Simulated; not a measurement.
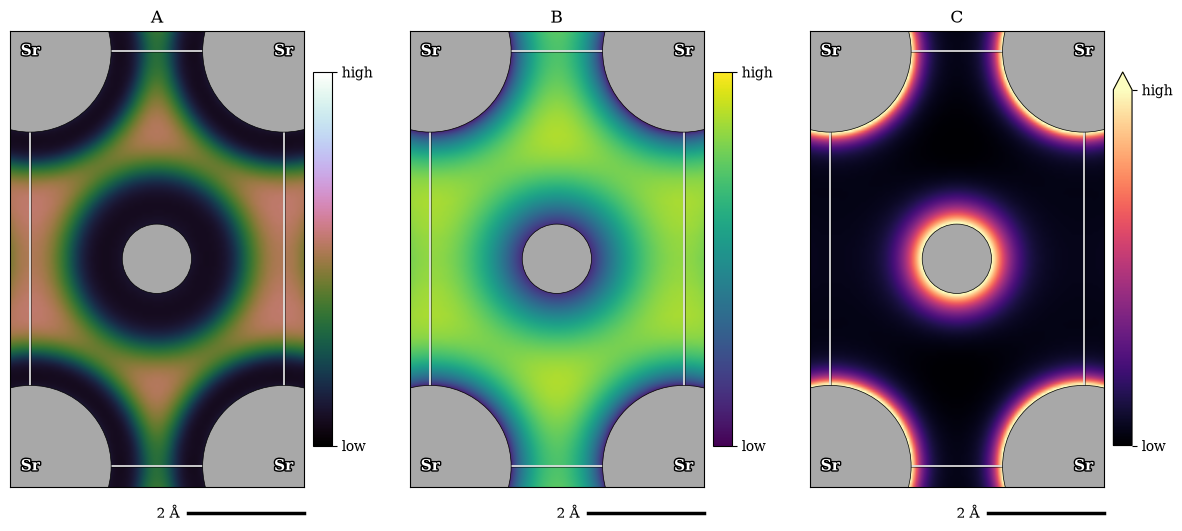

Sr: 3 fields on the (100) plane of the conventional cell, with unlabelled colour scales. Grey discs cover the atomic cores.

Space group P6₃/mmc; set up as Sr, hcp; a generated structure, not necessarily the stable one; changed on purpose from its base cell (volume × 1.08).

These are results of DFT, PBE, plane waves (420 eV) with PAW, scalar-relativistic, not measurements.

### The panels show electron localisation function, electrostatic potential energy of an electron and valence pseudo-density in some order. Assign them.

Panel A: electron localisation function. Panel B: electrostatic potential energy of an electron (low next to the atoms, rising into the space between them). Panel C: valence pseudo-density. From the grid: Sr–Sr (4.38 Å): ρ at the midpoint is about 0.04 e/Å³; the ELF is about 0.35 at the midpoint: no localised pair shows between them.

The PBE equation of state behind this (2 atoms in its input) needed 9.5 s of wall time on one thread of Intel Xeon Platinum 8259CL (Skylake/Cascade Lake). The host was shared, and the program was a development build.
